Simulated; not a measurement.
Run report: MoTe$_{2}$, band-structure calculation

The run: band-structure calculation of MoTe$_{2}$ (P-3m1, 3 atoms in the cell). Method and program: DFT, PBE, plane waves, PAW, no spin polarisation.

The structure was built on a prototype by a generator. The geometry comes from this level: r2scan-rvv10. Figures and captions count atoms from 1; the log counts them from 0 in places.

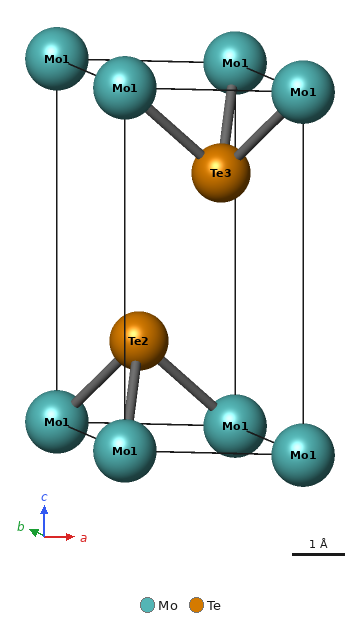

**Figure 1.** The structure (ball-and-stick view of the cell of the calculation, seen slightly off an axis; atoms are numbered from 1 in the order of the input).

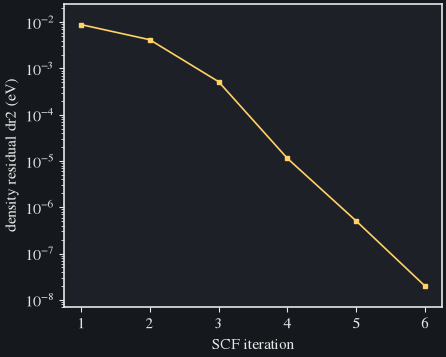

**Figure 2.** Convergence of the self-consistent field: density residual dr2 against the SCF iteration. The residual falls at every step.

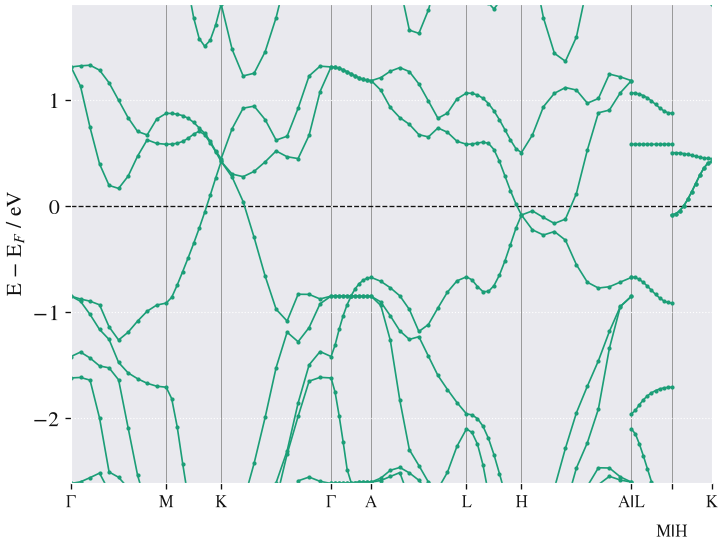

**Figure 3.** Band structure along Γ–M–K–Γ–A–L–H–A|L–M|H–K, with energies from the Fermi level. Bands cross the Fermi level: a metal at this level of theory.

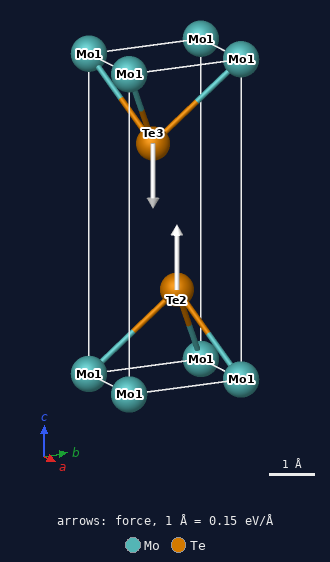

**Figure 4.** Forces on the atoms as white arrows (ball-and-stick view of the cell of the calculation, seen slightly off an axis; atoms are numbered from 1 in the order of the input). The largest act on Te2, Te3 (0.22 eV/Å). The geometry is not a stationary point of this energy.

These pictures come from the run below.

The input:
```yaml
crystal:
  lattice:
    - [3.5194547085, 0.0, 0.0]
    - [-1.7597273543, 3.047937185, 0.0]
    - [0.0, 0.0, 7.2144517852]
  atoms:
    - { symbol: Mo, position: [0.0, 0.0, 0.0] }
    - { symbol: Te, position: [0.3333333333, 0.6666666667, 0.2534156295] }
    - { symbol: Te, position: [0.6666666667, 0.3333333333, 0.7465843705] }
kpoints:
  mp_grid: { grid: [12, 12, 4] }
  band_path:
    path:
      - [[0.0, 0.0, 0.0], [0.5, 6.620198720629e-17, -5.703268916427e-34], [0.3333333333333, 0.3333333333333, -1.140653783285e-33], [0.0, 0.0, 0.0], [0.0, -6.389710939653e-51, 0.5], [0.5, 6.620198720629e-17, 0.5], [0.3333333333333, 0.3333333333333, 0.5], [0.0, -6.389710939653e-51, 0.5]]
      - [[0.5, 6.620198720629e-17, 0.5], [0.5, 6.620198720629e-17, -5.703268916427e-34]]
      - [[0.3333333333333, 0.3333333333333, 0.5], [0.3333333333333, 0.3333333333333, -1.140653783285e-33]]
    npoints: 10
hamiltonian:
  xc: pbe
scf:
  occupations: { method: fermi_dirac, width: 0.02 }
  n_extra_bands: 4
output:
  forces: true
  stress: true
  eigenvalues: true
```

Run as:
```bash
dft run input.yaml --threads 2 --pin off --max-ram 2211MiB --backend cpu --events-out ev --progress --plain --runs-dir out
```

Log:
```
scf.n_extra_bands = 4 over 23 filled bands (N_el = 46.0): the run solves 27 bands
Engine: dft, aarch64-unknown-linux-gnu
Pseudopotentials: kind: paw
Pseudopotential: Mo, paw, valence charge 14, recommended cutoff 420 eV (normal), Mo.paw
Pseudopotential: Te, paw, valence charge 16, recommended cutoff 420 eV (normal), Te.paw
Functional definition: PBE
  parameter kappa = 0.804
  parameter beta = 0.06672455060314922
  exchange = pbe_x(kappa = kappa, mu = beta*pi^2/3)
  correlation = pbe_c(beta = beta)
Crystal: 3 atoms, lattice volume = 77.390 Å³
Basis set: ecut = 420 eV, 1519 PW (Γ), exchange–correlation on 48×48×100 points (8 copies of the dense FFT grid, shifted against one another)
Bands: 27, of which v1, the nominal top of the filled ones, is band 23 counted from 1 (22 counted from 0)
Symmetry: 12 space group operations
Space group: P-3m1 (ITA 164), of the structure as read, at distance tolerance 4.3e-5 Å
k-points: 69 of 576
Non-local potential: Mo, projectors of the file, l = 0: 3, l = 1: 2, l = 2: 2, l = 3: 1
Non-local potential: Te, projectors of the file, l = 0: 2, l = 1: 2, l = 2: 2, l = 3: 2
PAW form: soft (Blöchl's): semilocal exchange-correlation on the pseudo side does not see the compensation charge
PAW one-centre angular grid: Mo, 590 points (default); XC on 64 Gauss nodes
PAW one-centre angular grid: Te, 590 points (default); XC on 64 Gauss nodes
Initial density: superposition of atomic densities (neutral atoms: chi_scale 0, normalization atom), corrected by the library's trained network
Initial wavefunctions: pseudopotential atomic-orbital guess
Functional: x = pbe(κ = 0.804, μ = 0.2195149727645171), c = pbe(β = 0.06672455060314922)
SCF iter   1: F=—  HF=-18916.200113 eV  |F-HF|=—  |Δ(HF+E_count)|=         —  Δρ=2.96e-3  dr2=8.90e-3  ethr=1.77e-3  ⟨swp⟩=6.5  Hψ=8177  notcnv=0
preconditioner: auto → LDOS  [insulator: Δε(μ)=0.090 eV  Ē_g=6.609 eV  σ=0.020 eV  W_gap=0.54  n_scr=22 (ndim 8)  ℏωp=17.9 eV  f_vac=0.024  D(μ)=1.20/eV (n_scr^D=2)  ε∞_Penn≈8.3  β→1.0]
SCF iter   2: F=—  HF=-18916.201208 eV  |F-HF|=—  |Δ(HF+E_count)|=   1.10e-3  Δρ=1.13e-3  dr2=4.19e-3  ethr=1.93e-5  ⟨swp⟩=3.3  Hψ=3849  notcnv=0
SCF iter   3: F=—  HF=-18916.200669 eV  |F-HF|=—  |Δ(HF+E_count)|=   5.39e-4  Δρ=4.59e-4  dr2=5.19e-4  ethr=9.11e-6  ⟨swp⟩=2.2  Hψ=3172  notcnv=0
SCF iter   4: F=—  HF=-18916.200598 eV  |F-HF|=—  |Δ(HF+E_count)|=   7.12e-5  Δρ=7.58e-5  dr2=1.14e-5  ethr=1.13e-6  ⟨swp⟩=3.0  Hψ=3397  notcnv=0
SCF iter   5: F=—  HF=-18916.200624 eV  |F-HF|=—  |Δ(HF+E_count)|=   2.57e-5  Δρ=2.31e-5  dr2=5.05e-7  ethr=2.49e-8  ⟨swp⟩=2.0  Hψ=2231  notcnv=0
SCF iter   6: F=-18916.200624 eV  HF=-18916.200624 eV  |F-HF|=4.66e-9  |Δ(HF+E_count)|=   4.44e-8  Δρ=5.08e-6  dr2=1.98e-8  ethr=2.17e-10  ⟨swp⟩=7.3  Hψ=8118  notcnv=0
SCF 1 converged in 6 iterations: F = -18916.200624 eV  dr2 = 1.98e-8
  greatest PAW one-centre occupation: 0.998 electrons in one spin orbital (limit 2), on the Mo atom at site 0 (counted from 0), in its partial waves of l = 0
NSCF: frozen V_eff on 93 k-points
SCF converged after 6 iterations
Free energy (F): -18916.200624 eV
Harris-Foulkes:  -18916.200624 eV  (|F-HF|=4.66e-9)
Internal energy: -18916.199149 eV  (E = F + TS)
E sigma→0 (E₀):  -18916.199886 eV
Entropy (-TS):   -0.001474 eV (-0.491 meV/atom)
Fermi energy:    12.483543 eV
--- Per-component energies (eV) ---
  E_band       = -596.486258
  E_kinetic    = 803.755141
  E_local      = -3893.590887  (includes V_loc(G=0)·N_el)
  E_nonlocal   = -476.222962
  E_hartree    = 2156.227187
  E_xc         = -432.374231
  E_vxc        = -437.770040  (∫ρ·V_xc dr)
  E_paw        = -12526.925552  (= ΣΔE_a)
  E_vpaw       = -905.109899  (= ΣTr[D̂ρ^β])
  E_aug_tail   = -0.000292  (compensation charges beyond the density's cutoff)
  E_ewald      = -4547.067553
  E_smearing   = -0.001474  (= −TS)
  E_closure    = 0.000000  (closes the sum)
  Σ components = -18916.200624   (vs F -18916.200624, Δ=0.00e0)
--- Forces (eV/Å), atoms counted from 1 ---
  atom   1  Mo     0.00000000    -0.00000000     0.00000000
  atom   2  Te     0.00000000    -0.00000000     0.22132274
  atom   3  Te    -0.00000000     0.00000000    -0.22132274
  max |Σ_I F_I| component: 1.16e-18 eV/Å
--- Stress (GPa, compression-positive) ---
        1.314701      -0.000000       0.000000
       -0.000000       1.314701       0.000000
        0.000000       0.000000       2.904128
  P = ⅓ Tr σ = 1.8445 GPa (18.445 kbar)
--- Band table (eV; the first three rows and the last of 69) ---
  k-point 0: bands = ["-48.8953", "-24.8041", "-24.8041", "-24.7949", "-24.7949", "-24.7298", "-24.7298", "-24.7239", "-24.7239", "-24.7020", "-24.6996", "-23.0049", "-22.9352", "-22.9352", "-0.9671", "0.1563", "6.2796", "9.8664", "9.8664", "10.8615", "11.0636", "11.6331", "11.6331", "13.7940", "13.7940", "15.8768", "15.8768"]
  k-point 1: bands = ["-48.8953", "-24.8042", "-24.8042", "-24.7949", "-24.7949", "-24.7301", "-24.7301", "-24.7236", "-24.7236", "-24.7016", "-24.7000", "-23.0049", "-22.9352", "-22.9352", "-0.8700", "-0.0021", "6.6877", "9.7293", "9.8728", "9.8728", "11.6320", "11.6320", "11.6377", "13.7269", "13.7269", "15.9884", "15.9884"]
  k-point 2: bands = ["-48.8953", "-24.8043", "-24.8043", "-24.7948", "-24.7948", "-24.7303", "-24.7303", "-24.7233", "-24.7233", "-24.7010", "-24.7006", "-23.0049", "-22.9352", "-22.9352", "-0.7246", "-0.2058", "7.3317", "8.7807", "9.8793", "9.8793", "11.6308", "11.6308", "11.8090", "13.6645", "13.6645", "16.0974", "16.0974"]
  k-point 68: bands = ["-48.8851", "-24.8055", "-24.7842", "-24.7842", "-24.7830", "-24.7415", "-24.7406", "-24.7406", "-24.7264", "-24.6899", "-24.6899", "-23.0261", "-23.0261", "-22.9337", "1.5609", "1.5609", "7.4867", "7.5212", "7.5212", "8.5376", "9.3413", "9.3413", "12.3979", "12.3979", "12.9861", "15.2906", "15.2906"]
```

Key numbers:

- outcome: converged
- space group (tolerance 0.01 Å): P-3m1 (164)
- electrons treated: 46
- free energy: −18916.2006 eV
- Fermi energy: 12.484 eV
- band gap: none (metallic)
- pressure: 1.84 GPa
- largest force (length of the vector): 0.221 eV/Å
- hardware: 2 threads of Arm Neoverse V1, 24 GiB of memory available, shared host
- wall time: 6.2 s (CPU time 12 s)
- peak memory: 0.41 GiB
